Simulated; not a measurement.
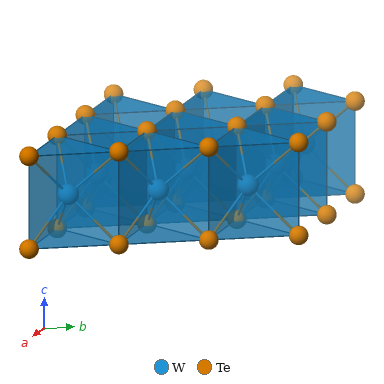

System: Te₂W (a slab or sheet, periodic in two directions). The picture shows the slab (repeated in the plane, vacuum cut away).

The given structure:
```
CELL_PARAMETERS angstrom
3.51010 0.00000 0.00000
-1.75505 3.03983 0.00000
0.00000 0.00000 32.00000
ATOMIC_POSITIONS crystal
W 0.00000 0.00000 0.50000
Te 0.33333 0.66667 0.55700
Te 0.33333 0.66667 0.44300
```

How it was computed, with an electronic-structure code: a free-standing sheet under strain in its plane, atoms relaxed at each strain, energy counts from the given unstrained cell, the sheet is isolated along c, plane waves with PAW datasets, Γ-centred k mesh. Level: PBE with D3(BJ), no spin polarisation.

- wave cutoff: 420 eV
- k mesh: 12×12×1
- occupations: Gaussian
- smearing width: 0.02 eV
- boundary: isolated
- strain kind: along x

Describe the result: the energy change against strain. The strain takes the values −2, 0, 2, 5 %.

The energy rises on both sides of the starting structure, which is therefore the lowest of these points. The energy change is 13.41 meV/cell at strain −2 % and 69.03 meV/cell at 5 %; the lowest computed point is at strain 0 % (0.00 meV/cell).

```
strain (%)  energy change (meV/cell)
        -2                     13.41
         0                      0.00
         2                     12.16
         5                     69.03
```

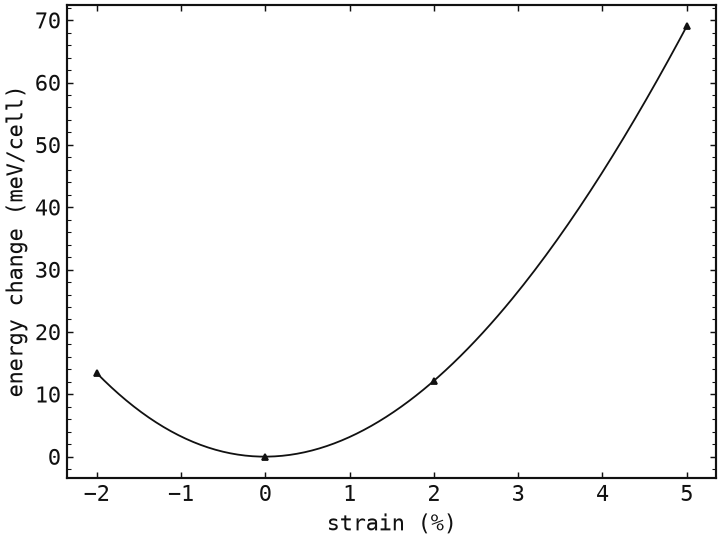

Wall times with 3 atoms in the input: PBE+D3(BJ) cell relaxation, 48 s on 2 threads of Intel Xeon at 2.5 GHz (Skylake/Cascade Lake); PBE+D3(BJ) relaxation (3 runs), 97 s to 2.1 min each on one thread of Intel Xeon 6975P-C (Granite Rapids). This isn't a like-for-like benchmark. The hosts were shared, and the program was a development build.
